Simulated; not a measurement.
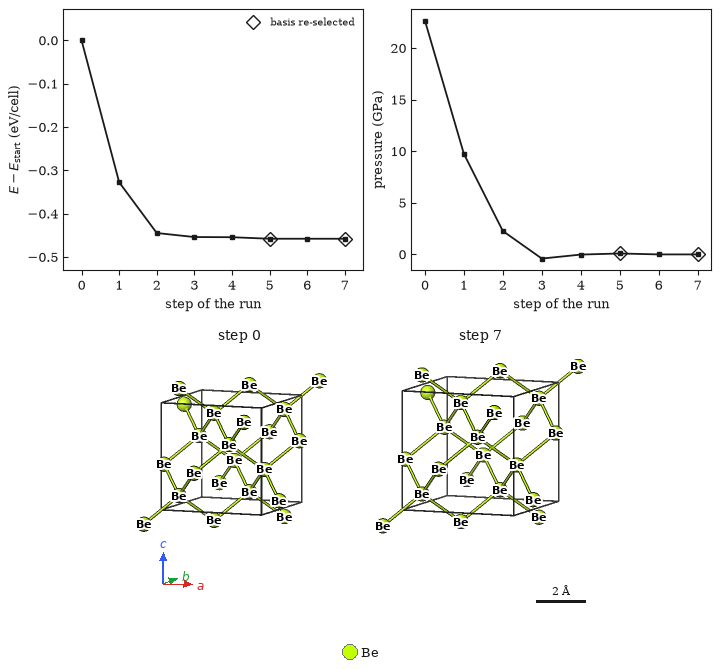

First and last geometry of a relaxation of solid Be (a generated structure, set up in Fd-3m), with the history of the run. Style: ball-and-stick. Shown: the conventional cell (4 times the calculation's cell), slightly off an axis. Lengths and directions refer to the drawn axes.

Phase: diamond.

Level of theory: DFT, revPBE, plane waves (420 eV) with PAW, scalar-relativistic. (plane-wave cutoff 420 eV; k-point mesh 12 × 12 × 12; occupations fermi dirac; smearing width 0.1 eV; no spin polarisation; cell and atoms relaxed; force threshold 0.01 eV/Å; at most 60 steps)

Q: Did the run converge, and what did it change?

A: It converged. After 5 accepted moves (7 points after the start) the energy has fallen by 0.458 eV per cell of the calculation. All forces vanish by symmetry, so only the cell relaxes. The pressure goes from 22.67 to 0.00 GPa. The SCF was repeated twice at an unchanged geometry on a basis and grid sized afresh for the cell, which shifted the energy by 3.5 meV per cell of the calculation at most. The atoms keep their places relative to the cell (all moves are under 0.005 Å). Cell: a = b = c 4.441 → 4.937 Å (+11.2 %). Volume +37.3 %. Some distances before and after: Be–Be 1.923 → 2.138 Å. The space group stays Fd-3m (No. 227).

```json
{"step": "0", "E − E(0), meV/atom": "0.00", "pressure, GPa": "22.67", "volume, Å³/atom": "10.952", "note": ""}
{"step": "1", "E − E(0), meV/atom": "-163.65", "pressure, GPa": "9.76", "volume, Å³/atom": "12.633", "note": ""}
{"step": "2", "E − E(0), meV/atom": "-222.17", "pressure, GPa": "2.27", "volume, Å³/atom": "14.283", "note": ""}
{"step": "3", "E − E(0), meV/atom": "-226.82", "pressure, GPa": "-0.40", "volume, Å³/atom": "15.148", "note": ""}
{"step": "4", "E − E(0), meV/atom": "-227.02", "pressure, GPa": "-0.01", "volume, Å³/atom": "15.009", "note": ""}
{"step": "5", "E − E(0), meV/atom": "-228.77", "pressure, GPa": "0.09", "volume, Å³/atom": "15.009", "note": "same geometry, new basis"}
{"step": "6", "E − E(0), meV/atom": "-228.78", "pressure, GPa": "0.00", "volume, Å³/atom": "15.041", "note": ""}
{"step": "7", "E − E(0), meV/atom": "-228.78", "pressure, GPa": "0.00", "volume, Å³/atom": "15.041", "note": "same geometry, new basis"}
```

The revPBE relaxation behind this (2 atoms in its input) took 3.4 s (wall time) on 2 threads (processor not recorded). The program was a development build.
